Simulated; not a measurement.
## Molecular dynamics of W$_{16}$Si (part 4 of 4)

W$_{16}$Si (defect cell, 17 atoms in the cell); DFT PBE, scalar-relativistic, plane waves, PAW, PAW set soft_1, no spin polarisation; cutoff 420 eV, 2×2×2 k-mesh, Fermi–Dirac smearing of 0.05 eV. It belongs to a series of runs on one base structure; here: dynamics from the start.

Geometry of the input (Å; fractional positions):
```
6.3200  0.0000  0.0000
0.0000  6.3200  0.0000
0.0000  0.0000  6.3200
W  0.0717  0.0000  0.0066
W  0.4288  0.0000  0.0066
W  0.0029  0.5001  0.0069
W  0.0029  0.0001  0.5068
W  0.2499  0.2647  0.2716
W  0.4971  0.5001  0.0069
W  0.4971  0.0000  0.5069
W  0.7500  0.2600  0.2667
W  -0.0008  0.5001  0.5070
W  0.2499  0.7354  0.2716
W  0.2499  0.2648  0.7421
W  0.5010  0.5001  0.5069
W  0.7500  0.7402  0.2666
W  0.7499  0.2595  0.7476
W  0.2499  0.7353  0.7421
W  0.7499  0.7407  0.7477
Si 0.7503  0.0002  0.0077
```

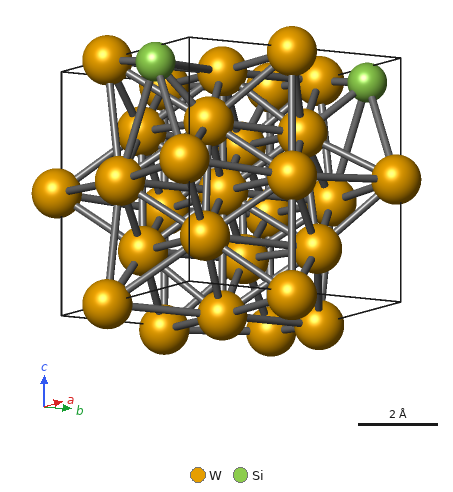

Figure 1. The geometry at step 194 of the log (ball-and-stick view of the cell of the calculation, seen at an oblique angle).

Trajectory as extended XYZ, continued:
```
17
Lattice="6.3200 0.0000 0.0000 0.0000 6.3200 0.0000 0.0000 0.0000 6.3200" Properties=species:S:1:pos:R:3:forces:R:3 step=138 time_fs=414.0 energy=-166799.81548 temperature=1058.2
W     0.4338   -0.1053   -0.0390    4.6402   0.8354  -0.8146
W     2.8116   -0.1902   -0.1101   -4.5285   0.9522  -0.7464
W     0.1007    3.0569   -0.1065    0.3321  -0.7145   1.2068
W     0.1123   -0.1557    3.0614    0.6239   0.9317   0.6551
W     1.7353    1.5505    1.6101   -0.4247   0.5326  -0.6486
W     3.2236    3.0616   -0.0766    0.2169  -0.2110   1.0021
W     3.3520   -0.1642    3.0733   -1.8302   1.0317   0.6728
W     4.7990    1.5947    1.7285    0.3288  -0.0744  -2.2765
W     0.1276    2.9759    3.1392    0.3085   1.6785  -1.1090
W     1.6288    4.6478    1.6191    1.2531  -2.5724   0.4577
W     1.6219    1.4974    4.5185    1.4266  -0.1670   1.8264
W     3.2746    3.1362    3.2411   -0.6119  -1.6874  -2.8062
W     4.9035    4.5530    1.5730   -0.7119  -1.8692   0.6361
W     4.8639    1.5128    4.6481   -0.6287  -0.4773   1.0180
W     1.6686    4.5351    4.6429   -0.3749  -0.1647  -1.0990
W     4.9327    4.6184    4.5392   -0.8556   0.4134   2.9583
Si    4.7658   -0.0971    0.1126    0.8363   1.5623  -0.9330
17
Lattice="6.3200 0.0000 0.0000 0.0000 6.3200 0.0000 0.0000 0.0000 6.3200" Properties=species:S:1:pos:R:3:forces:R:3 step=148 time_fs=444.0 energy=-166799.82432 temperature=1003.6
W     0.4317   -0.1071   -0.0616   -2.2918   0.1871   0.2988
W     2.6448   -0.1735   -0.1867    2.5415  -0.0707   0.6499
W     0.1000    3.1350   -0.0897   -0.9905  -1.7438   0.6424
W     0.1843   -0.1775    3.0636   -1.1828   1.1613  -0.2336
W     1.6370    1.5618    1.5664    0.2164  -0.0600   0.1320
W     3.0884    3.0732   -0.0343    2.0499  -0.6767  -0.6522
W     3.3314   -0.1503    3.0161   -1.7374   0.7491   0.8525
W     4.7926    1.5606    1.7455    0.9084   0.7850  -1.9877
W     0.1725    3.0382    3.1952   -2.2311   0.2269  -2.6818
W     1.6798    4.5473    1.6268   -0.9652  -0.1149  -0.6766
W     1.6992    1.4963    4.4965   -0.5817   0.5469   1.1955
W     3.2537    3.1203    3.1771    0.6490  -1.5010  -1.3097
W     4.7144    4.5140    1.5217    1.8795   0.9179  -0.4640
W     4.8281    1.4977    4.5370    0.4459   1.0076   1.3824
W     1.6455    4.5305    4.5305    0.2667   0.1001   1.1651
W     4.8962    4.6860    4.6250   -0.7374  -1.1943   0.7839
Si    4.6621    0.0733    0.0036    1.7606  -0.3207   0.9031
17
Lattice="6.3200 0.0000 0.0000 0.0000 6.3200 0.0000 0.0000 0.0000 6.3200" Properties=species:S:1:pos:R:3:forces:R:3 step=157 time_fs=471.0 energy=-166799.31319 temperature=805.8
W     0.3917   -0.1151   -0.0351   -2.8905  -0.1550  -0.1550
W     2.5889   -0.1713   -0.1972    3.6501  -0.8944   1.1433
W     0.0605    3.1459   -0.0679   -0.8332  -2.3251  -0.5298
W     0.2047   -0.1827    3.0683   -2.2903   1.5952  -0.1693
W     1.5635    1.5556    1.5507    0.7571  -0.4222   1.0727
W     3.0286    3.0837    0.0290    2.4198  -1.5103  -2.6178
W     3.2516   -0.1533    3.0407   -0.3344   0.4064   0.0957
W     4.7924    1.5443    1.6895    0.7933   1.1435   0.1462
W     0.0901    3.1566    3.1238   -1.6531  -3.0151  -0.8471
W     1.5995    4.4635    1.5922    0.1182   2.2652  -0.2000
W     1.7282    1.5028    4.5375   -1.9758   1.5125  -0.5924
W     3.2607    3.0532    3.0827   -0.2543  -0.1141   1.0134
W     4.6663    4.4685    1.4503    1.4294   2.5656   1.0106
W     4.8597    1.5454    4.5068    0.2034   0.1323   1.2790
W     1.6183    4.4946    4.5024    0.8786   0.6771   1.4066
W     4.8720    4.6813    4.7388   -1.1494  -0.8786  -1.5145
Si    4.6157    0.1347    0.0110    1.1312  -0.9831  -0.5415
17
Lattice="6.3200 0.0000 0.0000 0.0000 6.3200 0.0000 0.0000 0.0000 6.3200" Properties=species:S:1:pos:R:3:forces:R:3 step=166 time_fs=498.0 energy=-166799.50844 temperature=959.1
W     0.3061   -0.1227   -0.0054    4.1203  -0.5762  -0.7165
W     2.6392   -0.2076   -0.1641   -2.8092  -0.4216   0.4004
W    -0.0714    3.0929   -0.0707    1.7931  -1.4694  -0.5566
W     0.1466   -0.1241    3.1243   -1.7113   0.1813  -0.7201
W     1.5478    1.5419    1.5769    0.8419  -0.7529   0.2345
W     3.0277    3.0398   -0.0090    1.4434  -1.0408  -1.7084
W     3.1796   -0.1720    3.0707    0.2908   0.3768  -0.2560
W     4.8473    1.5198    1.6307   -0.9294   0.1224   0.2287
W    -0.0376    3.1602    3.0262    0.7411  -2.2131   1.1126
W     1.5208    4.4645    1.5478    0.8777   1.6087   0.5274
W     1.6939    1.5528    4.5656   -1.4171  -0.0396  -0.0810
W     3.2629    3.0049    3.0299   -1.3873   0.7912   1.0140
W     4.6755    4.5031    1.4159    0.0060   2.2798   2.0850
W     4.9004    1.5912    4.5176   -1.0692  -0.6677   0.7158
W     1.5847    4.4375    4.4972    0.2681   1.6419   1.2779
W     4.8008    4.6349    4.7963   -0.7756  -0.8987  -3.7381
Si    4.6197    0.0865   -0.0765   -0.2834   1.0779   0.1803
17
Lattice="6.3200 0.0000 0.0000 0.0000 6.3200 0.0000 0.0000 0.0000 6.3200" Properties=species:S:1:pos:R:3:forces:R:3 step=175 time_fs=525.0 energy=-166799.57527 temperature=976.3
W     0.3391   -0.1713    0.0131   -1.1324  -0.2170  -0.8968
W     2.6072   -0.2353   -0.1333   -0.2722  -0.2546  -0.1691
W    -0.1583    3.0256   -0.1012    3.3733   0.8583   0.7156
W    -0.0030   -0.0328    3.1796    0.6680  -2.0508  -1.7214
W     1.5768    1.5341    1.5750   -0.2294  -0.4256   0.2561
W     3.0428    2.9814   -0.0803    0.6809   0.3407  -0.0359
W     3.1223   -0.1705    3.0588    0.2453   0.1457   0.2780
W     4.8403    1.4924    1.5862   -1.8754   0.3305   0.6708
W    -0.1368    3.0848    2.9911    2.9028   0.8179   0.6586
W     1.5183    4.5154    1.5344    0.1604  -1.2092   1.8564
W     1.5677    1.5766    4.6005    0.0865  -0.7235  -0.3551
W     3.1888    2.9600    3.0377   -0.8530   1.5781  -0.0688
W     4.7213    4.5981    1.4224   -1.2902   1.0184   1.0767
W     4.9172    1.6383    4.5496   -2.7003   0.3600  -2.1209
W     1.5459    4.4373    4.5047   -0.4966   1.1832   0.5080
W     4.7143    4.5772    4.7208   -0.4466   0.4582  -1.8823
Si    4.5888    0.1898   -0.2253    1.1789  -2.2103   1.2302
17
Lattice="6.3200 0.0000 0.0000 0.0000 6.3200 0.0000 0.0000 0.0000 6.3200" Properties=species:S:1:pos:R:3:forces:R:3 step=185 time_fs=555.0 energy=-166799.64888 temperature=1099.2
W     0.3547   -0.2252    0.0270   -1.5598   0.6649  -0.4912
W     2.5712   -0.2429   -0.1258    4.0096   0.5056  -0.0110
W    -0.1180    3.0193   -0.1266    1.3846   0.6877   1.1108
W    -0.1520    0.0082    3.2029    2.3707  -2.3581  -1.8002
W     1.6120    1.4996    1.5682   -1.5321   0.2210   0.4472
W     3.1116    2.9205   -0.1455   -0.3538   1.4881   1.4835
W     3.0926   -0.1683    3.0343   -0.6062   0.1478   0.8606
W     4.7486    1.4818    1.5664   -1.2113   0.2334  -1.2089
W    -0.1296    3.0598    2.9709    1.9881   0.9899   0.6699
W     1.5595    4.4893    1.5662   -0.3252  -1.0262   1.2278
W     1.4453    1.5795    4.6866    0.5687  -1.0175  -1.8930
W     3.0606    2.9671    3.0616    0.4823   1.1070  -0.8678
W     4.7715    4.7145    1.4532   -1.8847  -1.9229   1.1255
W     4.7674    1.6912    4.5105   -2.0130  -2.1138   0.8571
W     1.4899    4.4681    4.5624   -0.6080   0.5280  -0.9208
W     4.6064    4.5098    4.5707    0.3786   0.8998  -0.0991
Si    4.6408   -0.0173   -0.2806   -1.0885   0.9653  -0.4903
17
Lattice="6.3200 0.0000 0.0000 0.0000 6.3200 0.0000 0.0000 0.0000 6.3200" Properties=species:S:1:pos:R:3:forces:R:3 step=194 time_fs=582.0 energy=-166799.22819 temperature=912.8
W     0.3049   -0.2462    0.0684    1.5809   0.6524   0.3720
W     2.6266   -0.2129   -0.0910    0.3951  -0.4987  -0.1067
W    -0.0114    3.0751   -0.0972   -1.3965  -0.6757   0.8625
W    -0.1837   -0.0283    3.1947    1.7171  -0.7875  -1.4469
W     1.6156    1.4618    1.5732   -2.3396   0.9100   0.7517
W     3.1458    2.9013   -0.1887   -1.6815   2.7367   2.7607
W     3.1007   -0.1261    3.0445   -1.4784   0.0474   0.7443
W     4.6244    1.4980    1.5454    1.1936   0.3143  -0.7406
W    -0.0404    3.0999    3.0009   -1.5522  -1.3176   0.2191
W     1.6036    4.4769    1.6239   -0.8481   0.8749  -1.1374
W     1.3752    1.5532    4.7107    0.7009  -1.0033  -2.1497
W     2.9595    3.0434    3.0644    2.0132  -1.0732  -0.7255
W     4.7706    4.7548    1.4656   -1.6989  -2.2185   0.3574
W     4.5472    1.6550    4.5273    1.3026   0.4805  -2.0288
W     1.4042    4.5058    4.5658    0.6440   1.2928  -0.0234
W     4.5146    4.4669    4.4654    1.5397   1.4766   1.9104
Si    4.6503    0.0038   -0.3971   -0.0919  -1.2109   0.3808
17
Lattice="6.3200 0.0000 0.0000 0.0000 6.3200 0.0000 0.0000 0.0000 6.3200" Properties=species:S:1:pos:R:3:forces:R:3 step=203 time_fs=609.0 energy=-166798.96921 temperature=999.8
W     0.2818   -0.2566    0.1108    2.4175   0.8876   0.8569
W     2.6710   -0.2015   -0.0542   -2.7980   0.0056  -0.0052
W     0.0757    3.1285   -0.0227   -2.7531  -1.6332  -0.3633
W    -0.1691   -0.0782    3.1489    0.3544   0.2304  -0.7173
W     1.5577    1.4498    1.5987   -1.9212   1.0271   0.3094
W     3.1130    2.9657   -0.1538   -1.7008   1.8360   1.6524
W     3.0701   -0.0693    3.1054   -1.6019  -0.8902  -0.5558
W     4.5296    1.5118    1.4949    2.4707  -0.0555  -0.1867
W     0.0064    3.0880    3.0187   -3.1730  -1.6604   0.5496
W     1.6236    4.4941    1.6272   -1.3237   1.2834  -1.1823
W     1.3291    1.4942    4.7061    0.9271   0.3796  -1.3938
W     2.9379    3.0708    3.0366    2.0681  -1.3575   0.3293
W     4.6995    4.7150    1.5108   -0.6585  -1.6104  -0.3322
W     4.3938    1.6167    4.4928    2.8887   1.1061  -0.6921
W     1.3627    4.5908    4.5449    1.3036   0.0082   0.5937
W     4.4904    4.4602    4.4637    1.7407   0.3641   1.3701
Si    4.6453   -0.0673   -0.4173    1.7595   0.0790  -0.2326
17
Lattice="6.3200 0.0000 0.0000 0.0000 6.3200 0.0000 0.0000 0.0000 6.3200" Properties=species:S:1:pos:R:3:forces:R:3 step=212 time_fs=636.0 energy=-166798.72545 temperature=1149.7
W     0.3514   -0.2483    0.1514   -3.1121   0.4042  -1.1328
W     2.6472   -0.1662   -0.0086    1.8067   1.1648  -1.0196
W     0.0488    3.1352    0.0453   -2.2623  -1.4238  -2.2312
W    -0.1736   -0.1555    3.0820   -0.5941   0.9194   0.8275
W     1.4074    1.4361    1.5787    0.9351   2.9129   1.4024
W     3.0361    3.1433   -0.0752   -0.6691  -1.7102  -0.1472
W     2.9964   -0.0305    3.1233   -0.1824  -1.6410  -1.3909
W     4.5108    1.5300    1.4466    1.5694  -0.4101   0.0066
W    -0.0221    3.0149    3.0343   -2.1688  -0.0446   1.3356
W     1.5830    4.5726    1.5900   -0.4992  -2.1708   2.2767
W     1.3122    1.4221    4.6746    0.5186   2.7280  -0.8283
W     2.9876    3.0190    3.0297   -1.2517   1.0460  -0.6919
W     4.6387    4.6617    1.5712    0.0315  -0.4115  -1.2737
W     4.3174    1.6176    4.4378    3.5701   0.1382   2.3095
W     1.4362    4.7145    4.5209   -0.5655  -3.1280   0.4743
W     4.4954    4.4458    4.5233    1.7844   0.4725   0.0577
Si    4.6765   -0.0976   -0.4044    1.0893   1.1539   0.0252
17
Lattice="6.3200 0.0000 0.0000 0.0000 6.3200 0.0000 0.0000 0.0000 6.3200" Properties=species:S:1:pos:R:3:forces:R:3 step=222 time_fs=666.0 energy=-166798.58976 temperature=1159.4
W     0.3185   -0.1952    0.1438    2.2760  -1.9006  -0.1508
W     2.7027   -0.0797   -0.0332    0.0043   0.5518  -0.3364
W    -0.0791    3.0863    0.0132   -1.0430  -0.1153  -1.9635
W    -0.1823   -0.2023    3.0340   -0.8916   0.9651   1.4958
W     1.2778    1.5544    1.5726    3.2020   0.3204   0.5312
W     2.9418    3.2765   -0.0296    0.1380  -3.5765  -0.7951
W     2.9360   -0.0757    3.0963    1.4951   0.2598  -1.1433
W     4.5362    1.5098    1.3843   -0.4892  -0.3311   1.4199
W    -0.1642    2.8742    3.0779   -0.1008   3.5466   0.0238
W     1.4929    4.5838    1.6122   -0.5568  -1.6346   1.1914
W     1.3138    1.5130    4.6294    0.8991   0.6542   0.2344
W     2.9901    2.9955    3.0455   -2.4029   1.7134  -1.5820
W     4.5754    4.5793    1.5835    0.4702   1.4562  -1.7630
W     4.3749    1.7061    4.4393    0.7809  -0.8964   1.1658
W     1.5054    4.7116    4.4685   -2.0238  -2.1591   2.2931
W     4.5461    4.4100    4.5800    1.3980   2.5267   0.5433
Si    4.7732    0.0762   -0.4985   -3.1554  -1.3808  -1.1644
17
Lattice="6.3200 0.0000 0.0000 0.0000 6.3200 0.0000 0.0000 0.0000 6.3200" Properties=species:S:1:pos:R:3:forces:R:3 step=231 time_fs=693.0 energy=-166798.39134 temperature=1036.4
W     0.2689   -0.2103    0.1263    1.0762  -1.1349   0.3966
W     2.7448    0.0097   -0.0389   -4.6647   0.0565   1.1440
W    -0.1753    2.9974   -0.1095    0.0395   1.4681   0.7015
W    -0.2403   -0.1890    3.0884   -0.0103   0.5986   0.3237
W     1.2755    1.6426    1.5990    2.0085  -2.4774  -1.1359
W     2.8541    3.2825    0.0219    1.0884  -3.5008  -1.9074
W     2.9051   -0.1478    3.0592    1.5586   1.5208   0.1560
W     4.5769    1.4778    1.3886   -1.4050  -0.9317   0.7184
W    -0.2667    2.8702    3.0820    1.4489   4.6737  -2.0337
W     1.4307    4.5560    1.6514   -1.3173   0.1897  -0.2234
W     1.2994    1.6097    4.6232    1.5203  -1.9338   0.5594
W     2.8734    2.9960    3.0362    0.5601   1.5508  -0.2900
W     4.5314    4.5541    1.5171    0.6928   1.8487  -0.2508
W     4.4514    1.7966    4.4592   -2.6392  -0.5458   0.9553
W     1.4650    4.6391    4.5100   -1.4927  -0.2123   2.0238
W     4.6208    4.4764    4.6515   -0.7410  -3.5968  -2.5558
Si    4.6873    0.0058   -0.7277    2.2768   2.4264   1.4183
17
Lattice="6.3200 0.0000 0.0000 0.0000 6.3200 0.0000 0.0000 0.0000 6.3200" Properties=species:S:1:pos:R:3:forces:R:3 step=240 time_fs=720.0 energy=-166798.84076 temperature=1191.0
W     0.2741   -0.2580    0.1403    0.5004  -0.2708   0.8036
W     2.6548    0.1004   -0.0302    0.5116  -1.5779  -0.5096
W    -0.2503    2.9909   -0.1976    0.9620   1.3651   2.8608
W    -0.2523   -0.1393    3.1521    0.3712   0.8858  -0.7547
W     1.3363    1.6750    1.6149   -0.6857  -3.1784  -1.4730
W     2.8211    3.1955    0.0177    1.2411  -1.2317  -1.8278
W     2.9014   -0.1331    3.0039    0.8604   0.7324   1.3484
W     4.5966    1.4111    1.4217   -1.1569   0.6907   0.9476
W    -0.2741    3.0401    3.0101    0.2361   0.6271  -0.7916
W     1.3351    4.5381    1.6438    0.5359   0.9143  -0.4303
W     1.2795    1.6580    4.6397    0.9057  -2.6796  -0.4678
W     2.7525    3.0539    3.0132    3.7155   1.2843   1.1840
W     4.5335    4.5663    1.4345   -0.4669   1.6666   0.6186
W     4.4467    1.8596    4.4770   -3.3876   0.6036  -2.3295
W     1.3694    4.5796    4.5649    0.5858   1.2938   0.7831
W     4.6728    4.4907    4.6283   -2.9800   0.0972  -1.1170
Si    4.7475    0.1409   -0.7034   -1.7487  -1.2223   1.1552
```

Results in brief:

- outcome: finished
- mean temperature over the second half: 1012 K
- trajectory: 240 steps, 720 fs
- ensemble: nvt_langevin
- temperature in the input: 1200.0 K
- time step: 3.0 fs
- electrons treated: 228
- potential energy (free energy of the electrons) (last step): −166798.8408 eV
- Fermi energy (last step): 23.158 eV
- largest force (length of the vector) (last step): 4.155 eV/Å
- wall time: 26 min (CPU time 51 min)
- peak memory: 1 GiB

The input asks for low accuracy. Spin–orbit coupling is left out, which matters for W. The k-point mesh may be coarse for a cell of this size, so the results may not be converged.

Hardware: 2 threads of Arm Neoverse V1. The host was shared, and the program was a development build.
